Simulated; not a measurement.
## Geometry relaxation of In3GaAs4 (part 2 of 2)

Continued. System: In3GaAs4 (Amm2, 8 atoms in the cell). Method: DFT, r2SCAN, plane waves, PAW, no spin polarisation; cutoff 500 eV, 6×4×4 k-mesh, Fermi–Dirac smearing of 0.02 eV. The structure was built on a prototype by a generator; it need not be a known phase. The geometry comes from this level: PBE.

Geometry of the input (Å; fractional positions):
```
4.2989  0.0000  0.0000
0.0000  4.3009  6.0822
0.0000  -4.3009  6.0822
Ga 0.0000  -0.0002  -0.0002
In 0.5000  0.0008  0.4993
In 0.5000  0.4993  0.0008
In 0.0000  0.4993  0.4993
As 0.5000  0.1158  0.1158
As 0.0000  0.1200  0.6400
As 0.0000  0.6400  0.1200
As 0.5000  0.6250  0.6250
```

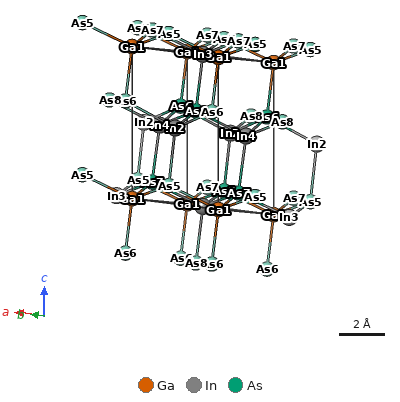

Figure 1. The geometry at step 2 of the log (ball-and-stick view of the cell of the calculation, seen at an oblique angle; neighbours outside the cell are drawn fainter; atoms are numbered from 1 in the order of the input).

**Output, continued**
```
relax step   3: F+E_penalty+E_count = -40087.10257269 eV  Δ(F+E_penalty+E_count) = -2.412e-2 eV  max|allowed force component| = 7.530e-2 eV/Å  Δτ_max = 0.0291 Å  P = -0.059 GPa  Ω = 216.439 Å³  energy of the carried Pulay correction = +1.021e-3 eV  (8 SCF iters, dr2 threshold 8.00e-7 eV, accepted)
iter 1 solved again at ethr=3.51e-7 eV; its pass at ethr=3.10e-3 eV (dr2=3.93e-4 eV) is discarded
SCF iter   1: F=—  HF=-40087.102013 eV  |F-HF|=—  |Δ(HF+E_count)|=         —  Δρ=3.81e-4  dr2=3.87e-4  dr2_τ=1.33e-3  ethr=3.51e-7  ⟨swp⟩=2.9  Hψ=7181  notcnv=0
preconditioner: auto → Resta (q_TF=auto, 2.445 Å⁻¹)  ε∞=3.1  [insulator: Δε(μ)=0.050 eV  Ē_g=14.722 eV  σ=0.020 eV  W_gap=0.55  n_scr=56 (ndim 8)  ℏωp=21.4 eV  f_vac=0.099  D(μ)=0.39/eV (n_scr^D=0)  ε∞_Penn≈3.1]
SCF iter   2: F=—  HF=-40087.103147 eV  |F-HF|=—  |Δ(HF+E_count)|=   1.13e-3  Δρ=2.16e-4  dr2=9.20e-5  dr2_τ=2.18e-6  ethr=3.46e-7  ⟨swp⟩=2.1  Hψ=2957  notcnv=0
SCF iter   3: F=—  HF=-40087.103151 eV  |F-HF|=—  |Δ(HF+E_count)|=   4.34e-6  Δρ=1.17e-4  dr2=2.64e-5  dr2_τ=4.03e-7  ethr=8.21e-8  ⟨swp⟩=1.2  Hψ=1913  notcnv=0
SCF iter   4: F=—  HF=-40087.103155 eV  |F-HF|=—  |Δ(HF+E_count)|=   3.54e-6  Δρ=1.61e-5  dr2=6.20e-7  dr2_τ=1.41e-8  ethr=2.35e-8  ⟨swp⟩=2.0  Hψ=3473  notcnv=0
SCF iter   5: F=-40087.103154 eV  HF=-40087.103154 eV  |F-HF|=4.87e-8  |Δ(HF+E_count)|=   3.93e-7  Δρ=7.91e-6  dr2=1.29e-7  dr2_τ=4.56e-9  ethr=3.16e-10  ⟨swp⟩=4.0  Hψ=6722  notcnv=0
SCF 4 converged in 5 iterations: F = -40087.103154 eV  dr2 = 1.29e-7
relax step   4: F+E_penalty+E_count = -40087.10315437 eV  Δ(F+E_penalty+E_count) = -5.817e-4 eV  max|allowed force component| = 1.450e-2 eV/Å  Δτ_max = 0.0100 Å  P = -0.040 GPa  Ω = 216.439 Å³  energy of the carried Pulay correction = +1.021e-3 eV  (5 SCF iters, dr2 threshold 3.54e-7 eV, accepted)
Crystal: 8 atoms, lattice volume = 216.279 Å³
iter 1 solved again at ethr=4.09e-8 eV; its pass at ethr=3.10e-3 eV (dr2=4.58e-5 eV) is discarded
SCF iter   1: F=—  HF=-40087.103087 eV  |F-HF|=—  |Δ(HF+E_count)|=         —  Δρ=1.21e-4  dr2=4.47e-5  dr2_τ=1.57e-4  ethr=4.09e-8  ⟨swp⟩=2.2  Hψ=7790  notcnv=0
automatic band count: iteration 1 solves 65 bands in place of 68: the levels show a gap, and the empty bands left out lie too high to hold charge; the band table lists the bands solved (type scf.n_extra_bands for more)
preconditioner: auto → Resta (q_TF=auto, 2.445 Å⁻¹)  ε∞=3.3  [insulator: Δε(μ)=0.052 eV  Ē_g=14.149 eV  σ=0.020 eV  W_gap=0.57  n_scr=56 (ndim 8)  ℏωp=21.4 eV  f_vac=0.099  D(μ)=0.39/eV (n_scr^D=0)  ε∞_Penn≈3.3]
SCF iter   2: F=—  HF=-40087.103256 eV  |F-HF|=—  |Δ(HF+E_count)|=   1.69e-4  Δρ=6.59e-5  dr2=9.95e-6  dr2_τ=2.96e-7  ethr=3.99e-8  ⟨swp⟩=2.3  Hψ=2697  notcnv=0
SCF iter   3: F=—  HF=-40087.103247 eV  |F-HF|=—  |Δ(HF+E_count)|=   8.86e-6  Δρ=3.83e-5  dr2=3.21e-6  dr2_τ=3.92e-8  ethr=8.89e-9  ⟨swp⟩=1.7  Hψ=1871  notcnv=0
SCF iter   4: F=—  HF=-40087.103247 eV  |F-HF|=—  |Δ(HF+E_count)|=   8.04e-8  Δρ=5.18e-6  dr2=7.33e-8  dr2_τ=1.66e-9  ethr=2.87e-9  ⟨swp⟩=2.0  Hψ=3389  notcnv=0
SCF iter   5: F=—  HF=-40087.103247 eV  |F-HF|=—  |Δ(HF+E_count)|=   4.88e-8  Δρ=2.79e-6  dr2=1.79e-8  dr2_τ=4.19e-10  ethr=1.17e-11  ⟨swp⟩=5.0  Hψ=6870  notcnv=0
SCF iter   6: F=-40087.103247 eV  HF=-40087.103247 eV  |F-HF|=2.69e-10  |Δ(HF+E_count)|=   7.32e-9  Δρ=9.07e-7  dr2=2.77e-9  dr2_τ=6.15e-11  ethr=1.17e-11  ⟨swp⟩=4.0  Hψ=5876  notcnv=0
SCF 5 converged in 6 iterations: F = -40087.103247 eV  dr2 = 2.77e-9
relax step   5: F+E_penalty+E_count = -40087.10324733 eV  Δ(F+E_penalty+E_count) = -9.296e-5 eV  max|allowed force component| = 5.728e-4 eV/Å  Δτ_max = 0.0020 Å  P = -0.002 GPa  Ω = 216.279 Å³  energy of the carried Pulay correction = +1.041e-3 eV  (6 SCF iters, dr2 threshold 1.31e-8 eV, accepted)
Basis set: ecut = 500 eV, 5485 PW (Γ), exchange–correlation on 128×216×216 points (64 copies of the dense FFT grid, shifted against one another)
Initial wavefunctions: pseudopotential atomic-orbital guess (no wavefunctions were taken with the density)
iter 1 solved again at ethr=5.76e-8 eV; its pass at ethr=3.10e-3 eV (dr2=6.45e-5 eV) is discarded
SCF iter   1: F=—  HF=-40087.102247 eV  |F-HF|=—  |Δ(HF+E_count)|=         —  Δρ=2.91e-5  dr2=4.21e-7  dr2_τ=8.91e-7  ethr=5.76e-8  ⟨swp⟩=3.0  Hψ=12917  notcnv=0
preconditioner: auto → Resta (q_TF=auto, 2.445 Å⁻¹)  ε∞=3.1  [insulator: Δε(μ)=0.053 eV  Ē_g=14.725 eV  σ=0.020 eV  W_gap=0.58  n_scr=56 (ndim 8)  ℏωp=21.4 eV  f_vac=0.098  D(μ)=0.38/eV (n_scr^D=0)  ε∞_Penn≈3.1]
SCF iter   2: F=—  HF=-40087.102330 eV  |F-HF|=—  |Δ(HF+E_count)|=   8.30e-5  Δρ=1.87e-5  dr2=2.70e-7  dr2_τ=2.20e-8  ethr=3.76e-10  ⟨swp⟩=2.0  Hψ=3473  notcnv=0
SCF iter   3: F=—  HF=-40087.102330 eV  |F-HF|=—  |Δ(HF+E_count)|=   2.16e-7  Δρ=3.24e-6  dr2=1.32e-8  dr2_τ=1.69e-9  ethr=2.41e-10  ⟨swp⟩=2.0  Hψ=2902  notcnv=0
SCF iter   4: F=—  HF=-40087.102330 eV  |F-HF|=—  |Δ(HF+E_count)|=   1.36e-8  Δρ=1.02e-6  dr2=1.44e-9  dr2_τ=4.29e-11  ethr=1.18e-11  ⟨swp⟩=2.0  Hψ=2913  notcnv=0
SCF iter   5: F=—  HF=-40087.102330 eV  |F-HF|=—  |Δ(HF+E_count)|=  2.91e-10  Δρ=2.24e-7  dr2=7.87e-11  dr2_τ=2.78e-12  ethr=1.00e-12  ⟨swp⟩=3.0  Hψ=8061  notcnv=0
SCF iter   6: F=-40087.102330 eV  HF=-40087.102330 eV  |F-HF|=0.00e0  |Δ(HF+E_count)|=  1.75e-10  Δρ=8.49e-8  dr2=9.05e-12  dr2_τ=5.12e-13  ethr=1.00e-12  ⟨swp⟩=4.0  Hψ=6162  notcnv=0
SCF 6 converged in 6 iterations: F = -40087.102330 eV  dr2 = 9.05e-12
relax step   6: F+E_penalty+E_count = -40087.10233048 eV  Δ(F+E_penalty+E_count) = +9.169e-4 eV  max|allowed force component| = 5.833e-4 eV/Å  Δτ_max = 0.0000 Å  P = -0.006 GPa  Ω = 216.279 Å³  stress off target by 8.75e-3 GPa  SCF on the basis re-selected at this cell (its energy is not comparable with the rows above)  (6 SCF iters)
basis re-selected at this cell: Δ(F+E_penalty+E_count) = +9.169e-4 eV, ΔP = -0.004 GPa vs the last step (what re-selecting the basis moved, of the pressure what is left beyond the Pulay correction that the steps carried, after the strain that the cell walked since its last selection, with what the two solves' SCF thresholds leave and, on support functions, any second-order correction that the steps lacked; it is no measure of the basis error at this ecutwfc). The dense FFT grid was sized anew with the basis: this SCF ran on 32×54×54 points, the steps before it on 32×60×60, so part of this shift can come from that change (see relax.cell in the input reference). This SCF's stress stands 8.75e-3 GPa from its target on what of the cell is left free (relax.cell.stress_tol is 5.00e-2 GPa) and its largest allowed force component is 5.83e-4 eV/Å (relax.f_tol is 5.00e-3 eV/Å): within both
SCF converged after 6 iterations
Free energy (F): -40087.102330 eV
Harris-Foulkes:  -40087.102330 eV  (|F-HF|=0.00e0)
Internal energy: -40087.101833 eV  (E = F + TS)
E sigma→0 (E₀):  -40087.102082 eV
Entropy (-TS):   -0.000498 eV (-0.062 meV/atom)
Fermi energy:    7.431918 eV
--- Per-component energies (eV) ---
  E_band       = -1354.905008
  E_kinetic    = 1256.204285
  E_local      = -13950.673805  (includes V_loc(G=0)·N_el)
  E_nonlocal   = -1148.799807
  E_hartree    = 6824.798765
  E_xc         = -960.381393
  E_vxc        = -714.777334  (∫ρ·V_xc dr)
  E_paw        = -21951.666887  (= ΣΔE_a)
  E_vpaw       = -489.231327  (= ΣTr[D̂ρ^β])
  E_aug_tail   = -0.000042  (compensation charges beyond the density's cutoff)
  E_vtau       = 42.775447  (kinetic-family band-sum trace: ∫τ·v_τ [+ j·A + Jᵃ·Aᵃ] dr)
  E_ewald      = -10152.996886
  E_core_change = -3.586063  (= ΣΔE_core)
  E_smearing   = -0.000498  (= −TS)
  E_closure    = -0.000000  (closes the sum)
  Σ components = -40087.102330   (vs F -40087.102330, Δ=0.00e0)
--- Forces (eV/Å), atoms counted from 1 ---
  atom   1  Ga     0.00000000    -0.00000000     0.00004921
  atom   2  In     0.00000000     0.00002120    -0.00028309
  atom   3  In     0.00000000    -0.00002120    -0.00028309
  atom   4  In     0.00000000    -0.00000000    -0.00016155
  atom   5  As    -0.00000000     0.00000000    -0.00004707
  atom   6  As    -0.00000000     0.00027879     0.00058355
  atom   7  As    -0.00000000    -0.00027879     0.00058355
  atom   8  As    -0.00000000     0.00000000    -0.00043968
  max |Σ_I F_I| component: 1.81e-6 eV/Å
--- Stress (GPa, compression-positive) ---
       -0.008753       0.000000       0.000000
        0.000000      -0.006061      -0.000000
        0.000000      -0.000000      -0.003369
  P = ⅓ Tr σ = -0.0061 GPa (-0.061 kbar)
--- Relaxed structure (5 steps of the walk, 5 accepted, 1 SCFs on fresh bases) ---
  F+E_penalty+E_count = -40087.10233048 eV   max|allowed force component| = 5.833e-4 eV/Å   (the final SCF, on the basis selected at the relaxed cell)
  cell:  # Å, volume = 216.2792 Å³
    - [4.243527271583931, -5.17340870044214e-33, -2.7228466844432315e-34]
    - [-5.5610922659599186e-33, 4.244331019617653, 6.004109413080733]
    - [4.7906149206185115e-33, -4.244331019617653, 6.004109413080733]
  atoms:
    - { symbol: Ga, position: [-3.150046341325882e-36, -0.00022211087268879696, -0.00022211087268879696] }
    - { symbol: In, position: [0.5, 0.0008182855769331143, 0.4993692728144363] }
    - { symbol: In, position: [0.5, 0.4993692728144363, 0.0008182855769331143] }
    - { symbol: In, position: [-3.1500463413258735e-36, 0.4993331883732665, 0.4993331883732665] }
    - { symbol: As, position: [0.5, 0.11547893246053167, 0.11547893246053167] }
    - { symbol: As, position: [1.9250283196991486e-35, 0.11976233919600615, 0.6405098190130591] }
    - { symbol: As, position: [2.205032438928119e-35, 0.6405098190130591, 0.11976233919600615] }
    - { symbol: As, position: [0.5, 0.6249502734384554, 0.6249502734384554] }
```

**Trajectory as extended XYZ (Å, eV, eV/Å), 6 frames, from step=1 to step=6**
```
8
Lattice="4.2989 0.0000 0.0000 0.0000 4.3009 6.0822 0.0000 -4.3009 6.0822" Properties=species:S:1:pos:R:3:forces:R:3 step=1 energy=-40087.04359 pressure_GPa=-2.11
Ga    0.0000    0.0000   -0.0021    0.0000   0.0000  -0.0378
In    2.1494   -2.1440    3.0418    0.0000  -0.0343  -0.0008
In    2.1494    2.1440    3.0418    0.0000   0.0343  -0.0008
In    0.0000    0.0000    6.0739    0.0000   0.0000   0.0284
As    2.1494    0.0000    1.4081    0.0000   0.0000   0.0036
As    0.0000   -2.2363    4.6223    0.0000  -0.0046   0.0053
As    0.0000    2.2363    4.6223    0.0000   0.0046   0.0053
As    2.1494    0.0000    7.6029    0.0000   0.0000  -0.0031
8
Lattice="4.2130 0.0000 0.0000 0.0000 4.2152 5.9628 0.0000 -4.2152 5.9628" Properties=species:S:1:pos:R:3:forces:R:3 step=2 energy=-40087.07845 pressure_GPa=1.36
Ga    0.0000    0.0000   -0.0033    0.0000   0.0000  -0.0069
In    2.1065   -2.1016    2.9818    0.0000  -0.0055   0.0043
In    2.1065    2.1016    2.9818    0.0000   0.0055   0.0043
In    0.0000    0.0000    5.9559    0.0000   0.0000   0.0059
As    2.1065    0.0000    1.3979    0.0000   0.0000  -0.2569
As    0.0000   -2.1796    4.5230    0.0000  -0.1844   0.1262
As    0.0000    2.1796    4.5230    0.0000   0.1844   0.1262
As    2.1065    0.0000    7.4537    0.0000   0.0000  -0.0031
8
Lattice="4.2442 0.0000 0.0000 0.0000 4.2455 6.0059 0.0000 -4.2455 6.0059" Properties=species:S:1:pos:R:3:forces:R:3 step=3 energy=-40087.10257 pressure_GPa=-0.06
Ga    0.0000    0.0000   -0.0011    0.0000   0.0000  -0.0213
In    2.1221   -2.1137    3.0042    0.0000  -0.0162  -0.0030
In    2.1221    2.1137    3.0042    0.0000   0.0162  -0.0030
In    0.0000    0.0000    5.9969    0.0000   0.0000   0.0133
As    2.1221    0.0000    1.3792    0.0000   0.0000   0.0753
As    0.0000   -2.2147    4.5689    0.0000   0.0443  -0.0288
As    0.0000    2.2147    4.5689    0.0000  -0.0443  -0.0288
As    2.1221    0.0000    7.5083    0.0000   0.0000  -0.0036
8
Lattice="4.2439 0.0000 0.0000 0.0000 4.2456 6.0062 0.0000 -4.2456 6.0062" Properties=species:S:1:pos:R:3:forces:R:3 step=4 energy=-40087.10315 pressure_GPa=-0.04
Ga    0.0000    0.0000   -0.0036    0.0000   0.0000   0.0118
In    2.1219   -2.1183    3.0042    0.0000   0.0115  -0.0003
In    2.1219    2.1183    3.0042    0.0000  -0.0115  -0.0003
In    0.0000    0.0000    5.9985    0.0000   0.0000  -0.0066
As    2.1219    0.0000    1.3892    0.0000   0.0000  -0.0145
As    0.0000   -2.2099    4.5662    0.0000  -0.0102   0.0034
As    0.0000    2.2099    4.5662    0.0000   0.0102   0.0034
As    2.1219    0.0000    7.5064    0.0000   0.0000   0.0032
8
Lattice="4.2435 0.0000 0.0000 0.0000 4.2443 6.0041 0.0000 -4.2443 6.0041" Properties=species:S:1:pos:R:3:forces:R:3 step=5 energy=-40087.10325 pressure_GPa=-0.00
Ga    0.0000    0.0000   -0.0027    0.0000   0.0000   0.0001
In    2.1218   -2.1160    3.0032    0.0000   0.0000  -0.0003
In    2.1218    2.1160    3.0032    0.0000   0.0000  -0.0003
In    0.0000    0.0000    5.9961    0.0000   0.0000  -0.0002
As    2.1218    0.0000    1.3867    0.0000   0.0000   0.0000
As    0.0000   -2.2102    4.5648    0.0000   0.0003   0.0006
As    0.0000    2.2102    4.5648    0.0000  -0.0003   0.0006
As    2.1218    0.0000    7.5045    0.0000   0.0000  -0.0004
8
Lattice="4.2435 0.0000 0.0000 0.0000 4.2443 6.0041 0.0000 -4.2443 6.0041" Properties=species:S:1:pos:R:3:forces:R:3 step=6 energy=-40087.10233 pressure_GPa=-0.01
Ga    0.0000    0.0000   -0.0027    0.0000   0.0000   0.0000
In    2.1218   -2.1160    3.0032    0.0000   0.0000  -0.0003
In    2.1218    2.1160    3.0032    0.0000   0.0000  -0.0003
In    0.0000    0.0000    5.9961    0.0000   0.0000  -0.0002
As    2.1218    0.0000    1.3867    0.0000   0.0000   0.0000
As    0.0000   -2.2102    4.5648    0.0000   0.0003   0.0006
As    0.0000    2.2102    4.5648    0.0000  -0.0003   0.0006
As    2.1218    0.0000    7.5045    0.0000   0.0000  -0.0004
```

**Results in brief**

| quantity | value |
| --- | --- |
| outcome | converged |
| space group (tolerance 0.01 Å) | Amm2 (38) |
| electrons treated | 112 |
| free energy | −40087.1023 eV |
| Fermi energy | 7.432 eV |
| pressure | −0.01 GPa |
| final volume | 216.28 Å³ |
| largest force (length of the vector) at the end | 0.001 eV/Å |
| final cell | a = 4.244 Å, b = 7.353 Å, c = 7.353 Å, α = 70.51°, β = 90.00°, γ = 90.00° |
| hardware | 4 threads of Arm Neoverse V2, 24 GiB of memory available, shared host |
| wall time | 2.1 min (CPU time 8.3 min) |
| peak memory | 1.3 GiB |
